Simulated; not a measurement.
**Single-point calculation, with input and output: CaO$_{3}$**

System: CaO$_{3}$ (Fm-3m, 4 atoms in the cell).
Method: DFT PBE, scalar-relativistic, plane waves, PAW, no spin polarisation.

The structure was made by a generator, so it may or may not be a known phase. Figures and captions count atoms from 1; the log counts them from 0 in places.

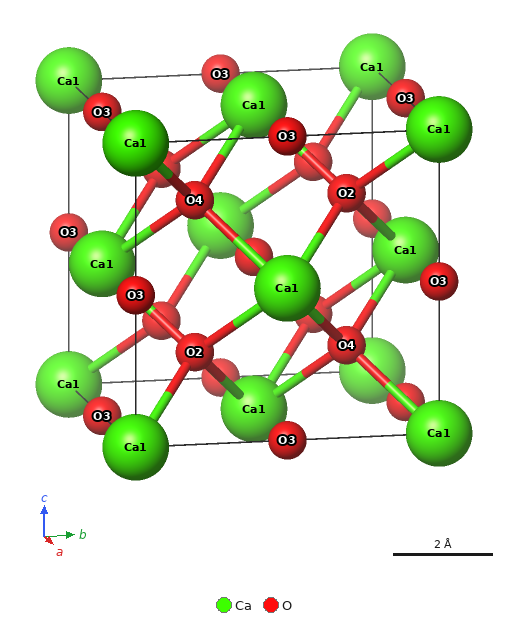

*The structure as given in the input (ball-and-stick view of the cell 4 times as large as that of the calculation, set on its symmetry axes, seen slightly off an axis; atoms are numbered from 1 in the order of the input). An atom can appear more than once, as a periodic image.*

Summary

```json
{"quantity": "outcome", "value": "converged"}
{"quantity": "space group (tolerance 0.01 Å)", "value": "Fm-3m (225)"}
{"quantity": "electrons treated", "value": "28"}
{"quantity": "free energy", "value": "−3511.6018 eV"}
{"quantity": "Fermi energy", "value": "2.451 eV"}
{"quantity": "gap on the k-point mesh", "value": "none (metallic)"}
{"quantity": "pressure", "value": "−15.52 GPa"}
{"quantity": "largest force (length of the vector)", "value": "under 0.001 eV/Å"}
{"quantity": "hardware", "value": "1 thread of Intel Xeon (Sapphire Rapids), 16 GiB of memory available, shared host"}
{"quantity": "wall time", "value": "1.2 s"}
{"quantity": "peak memory", "value": "0.34 GiB"}
```

Remarks

The cell is under a tension of 15.5 GPa at this level, so it is not at its volume of zero pressure.

The input
```yaml
crystal:
  lattice:
    - [0.0, 3.15790311, 3.15790311]
    - [3.15790311, 0.0, 3.15790311]
    - [3.15790311, 3.15790311, 0.0]
  atoms:
    - { symbol: Ca, position: [0.0, 0.0, 0.0] }
    - { symbol: O, position: [0.75, 0.75, 0.75] }
    - { symbol: O, position: [0.5, 0.5, 0.5] }
    - { symbol: O, position: [0.25, 0.25, 0.25] }
basis:
  ecutwfc: 420
kpoints:
  mp_grid: { grid: [6, 6, 6] }
hamiltonian:
  xc: pbe
scf:
  occupations: { method: gaussian, width: 0.1 }
  lower_state_search: "off"
output:
  forces: true
  stress: true
  eigenvalues: true
```

Command:
```bash
dft run input.yaml --threads 1 --pin off --max-ram 2560MiB --backend cpu --events-out ev --progress --plain --runs-dir out
```

What the program printed
```
Engine: dft, x86_64-unknown-linux-gnu
Pseudopotentials: kind: paw
Pseudopotential: Ca, paw, valence charge 10, recommended cutoff 420 eV (normal), Ca.paw
Pseudopotential: O, paw, valence charge 6, recommended cutoff 420 eV (normal), O.paw
Functional definition: PBE
  parameter kappa = 0.804
  parameter beta = 0.06672455060314922
  exchange = pbe_x(kappa = kappa, mu = beta*pi^2/3)
  correlation = pbe_c(beta = beta)
Crystal: 4 atoms, lattice volume = 62.983 Å³
Basis set: ecut = 420 eV, 1243 PW (Γ), exchange–correlation on 60×60×60 points (8 copies of the dense FFT grid, shifted against one another)
Bands: 18, of which v1, the nominal top of the filled ones, is band 14 counted from 1 (13 counted from 0)
Symmetry: 48 space group operations
Space group: Fm-3m (ITA 225), of the structure as read, at distance tolerance 4.0e-5 Å
k-points: 16 of 216
Non-local potential: Ca, projectors of the file, l = 0: 3, l = 1: 2, l = 2: 2
Non-local potential: O, projectors of the file, l = 0: 2, l = 1: 2, l = 2: 1
PAW form: soft (Blöchl's): semilocal exchange-correlation on the pseudo side does not see the compensation charge
PAW one-centre angular grid: Ca, 110 points (default); XC on 64 Gauss nodes
PAW one-centre angular grid: O, 110 points (default); XC on 64 Gauss nodes
Initial density: superposition of atomic densities (neutral atoms: chi_scale 0, normalization atom), corrected by the library's trained network
Initial wavefunctions: pseudopotential atomic-orbital guess
Functional: x = pbe(κ = 0.804, μ = 0.2195149727645171), c = pbe(β = 0.06672455060314922)
SCF iter   1: F=—  HF=-3511.602844 eV  |F-HF|=—  |Δ(HF+E_count)|=         —  Δρ=5.36e-3  dr2=2.43e-2  ethr=1.77e-3  ⟨swp⟩=5.0  Hψ=1431  notcnv=0
preconditioner: auto → Kerker (q_TF=auto, 2.383 Å⁻¹)  [metal: Δε(μ)=0.013 eV  Ē_g=12.308 eV  σ=0.100 eV  W_gap=0.07  n_scr=14 (ndim 8)  ℏωp=23.9 eV  f_vac=0.000  D(μ)=13.41/eV (n_scr^D=258)]
SCF iter   2: F=—  HF=-3511.602095 eV  |F-HF|=—  |Δ(HF+E_count)|=   7.50e-4  Δρ=2.27e-3  dr2=4.78e-3  ethr=8.67e-5  ⟨swp⟩=1.0  Hψ=416  notcnv=0
SCF iter   3: F=—  HF=-3511.602051 eV  |F-HF|=—  |Δ(HF+E_count)|=   4.34e-5  Δρ=6.00e-4  dr2=4.25e-4  ethr=1.71e-5  ⟨swp⟩=1.0  Hψ=288  notcnv=0
SCF iter   4: F=—  HF=-3511.601985 eV  |F-HF|=—  |Δ(HF+E_count)|=   6.58e-5  Δρ=2.71e-4  dr2=5.56e-5  ethr=1.52e-6  ⟨swp⟩=2.2  Hψ=409  notcnv=0
SCF iter   5: F=—  HF=-3511.601792 eV  |F-HF|=—  |Δ(HF+E_count)|=   1.93e-4  Δρ=4.22e-5  dr2=1.03e-6  ethr=1.98e-7  ⟨swp⟩=2.0  Hψ=500  notcnv=0
SCF iter   6: F=-3511.601792 eV  HF=-3511.601792 eV  |F-HF|=1.30e-8  |Δ(HF+E_count)|=   5.57e-7  Δρ=6.34e-6  dr2=2.57e-8  ethr=3.57e-10  ⟨swp⟩=5.7  Hψ=1380  notcnv=0
SCF 1 converged in 6 iterations: F = -3511.601792 eV  dr2 = 2.57e-8
  greatest PAW one-centre occupation: 0.995 electrons in one spin orbital (limit 2), on the Ca atom at site 0 (counted from 0), in its partial waves of l = 0
SCF converged after 6 iterations
Free energy (F): -3511.601792 eV
Harris-Foulkes:  -3511.601792 eV  (|F-HF|=1.30e-8)
Internal energy: -3511.535464 eV  (E = F + TS)
E sigma→0 (E₀):  -3511.568628 eV
Entropy (-TS):   -0.066328 eV (-16.582 meV/atom)
Fermi energy:    2.451410 eV
--- Per-component energies (eV) ---
  E_band       = -238.355423
  E_kinetic    = 775.232784
  E_local      = -1668.455260  (includes V_loc(G=0)·N_el)
  E_nonlocal   = 208.814239
  E_hartree    = 526.053006
  E_xc         = -349.673708
  E_vxc        = -441.286020  (∫ρ·V_xc dr)
  E_paw        = -1326.820190  (= ΣΔE_a)
  E_vpaw       = -164.776380  (= ΣTr[D̂ρ^β])
  E_aug_tail   = 0.006658  (compensation charges beyond the density's cutoff)
  E_ewald      = -1676.692993
  E_smearing   = -0.066328  (= −TS)
  E_closure    = -0.000000  (closes the sum)
  Σ components = -3511.601792   (vs F -3511.601792, Δ=0.00e0)
--- Forces (eV/Å), atoms counted from 1 ---
  atom   1  Ca    -0.00000000     0.00000000     0.00000000
  atom   2  O     -0.00000000     0.00000000     0.00000000
  atom   3  O      0.00000000    -0.00000000    -0.00000000
  atom   4  O     -0.00000000     0.00000000     0.00000000
  max |Σ_I F_I| component: 1.62e-17 eV/Å
--- Stress (GPa, compression-positive) ---
      -15.522996       0.000000       0.000000
        0.000000     -15.522996      -0.000000
        0.000000      -0.000000     -15.522996
  P = ⅓ Tr σ = -15.5230 GPa (-155.230 kbar)
--- Band table (eV; the first three rows and the last of 16) ---
  k-point 0: bands = ["-36.3763", "-17.2989", "-17.2989", "-17.2989", "-14.0809", "-12.7394", "-12.6434", "0.9417", "0.9417", "0.9417", "0.9802", "0.9802", "0.9802", "2.6114", "2.6114", "2.6114", "8.8706", "8.8706"]
  k-point 1: bands = ["-36.3756", "-17.3246", "-17.3005", "-17.3005", "-13.9812", "-12.7797", "-12.6889", "0.5325", "0.6721", "0.6721", "1.2770", "1.2770", "1.6803", "2.2696", "2.5778", "2.5778", "9.0370", "9.0370"]
  k-point 2: bands = ["-36.3743", "-17.3728", "-17.3035", "-17.3035", "-13.7558", "-12.9198", "-12.7476", "0.4086", "0.4580", "0.4580", "1.5581", "1.5581", "1.7272", "2.3460", "2.5059", "2.5059", "9.3565", "9.3565"]
  k-point 15: bands = ["-36.3727", "-17.3773", "-17.3358", "-17.3172", "-13.4875", "-12.9720", "-12.9464", "-0.2047", "0.2973", "0.9197", "0.9376", "2.2236", "2.3453", "2.3923", "2.5065", "2.5358", "9.1890", "9.2904"]
```
